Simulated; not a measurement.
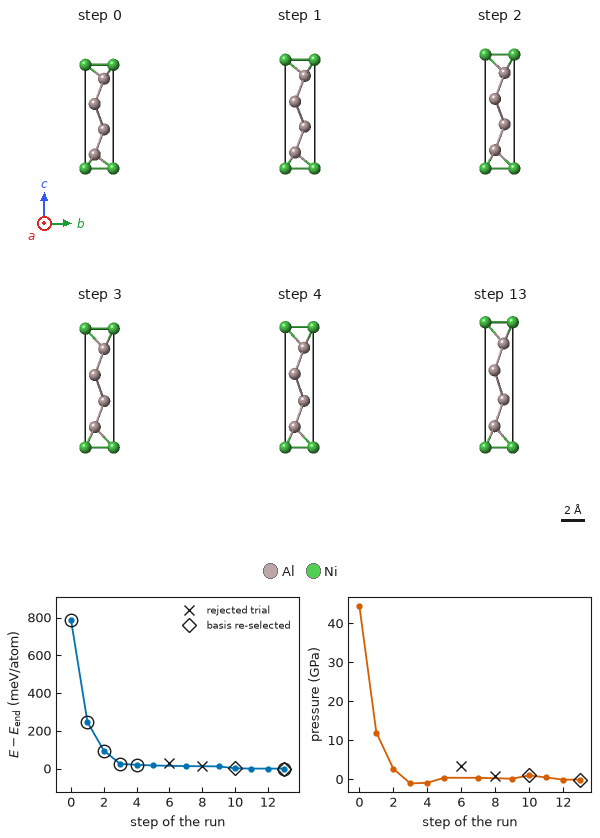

Frames of a relaxation of a crystal of Al$_{4}$Ni (a generated structure, set up in P-3m1) (coarse preliminary run), marked on the history of the run. Style: ball-and-stick. Shown: the cell of the calculation, along the a axis.

Theory: DFT PBE, scalar-relativistic, plane waves, PAW.

Input file:
```yaml
crystal:
  lattice:
    - [2.85706951, 0.0, 0.0]
    - [-1.42853476, 2.47429478, 0.0]
    - [0.0, 0.0, 9.18685382]
  atoms:
    - { symbol: Al, position: [0.33333333, 0.66666667, 0.86585528] }
    - { symbol: Al, position: [0.33333333, 0.66666667, 0.37679535] }
    - { symbol: Al, position: [0.66666667, 0.33333333, 0.13414472] }
    - { symbol: Al, position: [0.66666667, 0.33333333, 0.62320465] }
    - { symbol: Ni, position: [0.0, 0.0, 0.0], spin: 2.0 }
basis:
  ecutwfc: 420
kpoints:
  mp_grid: { grid: [6, 6, 2] }
hamiltonian:
  xc: pbe
scf:
  occupations: { method: gaussian, width: 0.1 }
  lower_state_search: "off"
output:
  forces: true
  stress: true
  eigenvalues: true
  populations: true
magnetization:
  spin_polarized: true
relax:
  adjacent_minimum: "off"
  f_tol: 0.04
  max_steps: 70
  cell: { stress_tol: 0.4 }
```

Run as
```bash
dft run input.yaml --threads 1 --pin off --max-ram 2560MiB --backend cpu --events-out ev --progress --plain --runs-dir out
```

### What happens along the run?

The energy falls by 784 meV per atom in 9 accepted moves (13 points after the start). The largest force component goes from 6.5 to 0.014 eV/Å. The pressure goes from 44.55 to −0.10 GPa. The line search rejected the trial steps at points 6, 8 of the run, counted from 0. The SCF was repeated twice at an unchanged geometry on a basis and grid sized afresh for the cell, which shifted the energy by 10.1 meV per atom at most. The largest moves relative to the cell, 0.40 Å, are those of Al1 and Al3. Al3 goes along +c. Ni stays in place. Cell: a = b 2.857 → 2.802 Å (−1.9 %), c 9.187 → 11.097 Å (+20.8 %). Volume +16.2 %. Near-neighbour distances that change, for instance: Al1–Ni5 2.059 → 2.485 Å, Al2–Al4 2.801 → 3.047 Å, Al1–Al4 2.773 → 2.870 Å, Ni5–Ni5 2.857 → 2.802 Å. The space group stays P-3m1 (No. 164). The program noted that the starting moments weren't kept. Cost: 2.1 min on 1 thread of Arm Neoverse N1, with other jobs on the host, peak memory 0.34 GiB. Energy changes below include the shifts from bases selected anew. From step 0 to 1: Al atoms move most (0.13 Å), volume +14.6 %, energy −538 meV per atom. From step 1 to 2: Al atoms move most (0.13 Å), volume +2.9 %, energy −151 meV per atom. From step 2 to 3: Al atoms move most (0.12 Å), volume −0.4 %, energy −70.3 meV per atom. From step 3 to 4: Al atoms move most (0.02 Å), volume −0.7 %, energy −4.8 meV per atom. From step 4 to 13: Al atoms move most (0.05 Å), volume −0.5 %, energy −20.2 meV per atom.

```
step  E − E(0), meV/atom  largest force component, eV/Å  pressure, GPa  volume, Å³/atom                      note
   0                0.00                         6.4711          44.55           12.989                          
   1             -538.49                         2.6211          12.00           14.885                          
   2             -689.08                         1.1343           2.69           15.324                          
   3             -759.36                         0.0574          -1.07           15.258                          
   4             -764.19                         0.0762          -0.91           15.158                          
   5             -767.70                         0.0873           0.39           14.866                          
   6             -756.76                         0.2409           3.41           14.360                  rejected
   7             -771.10                         0.0905           0.36           14.836                          
   8             -770.12                         0.0381           0.80           14.796                  rejected
   9             -772.58                         0.0393           0.15           14.878                          
  10             -782.69                         0.0535           0.99           14.878  same geometry, new basis
  11             -784.17                         0.0317           0.45           14.992                          
  12             -784.27                         0.0144          -0.10           15.088                          
  13             -784.36                         0.0143          -0.10           15.088  same geometry, new basis
```
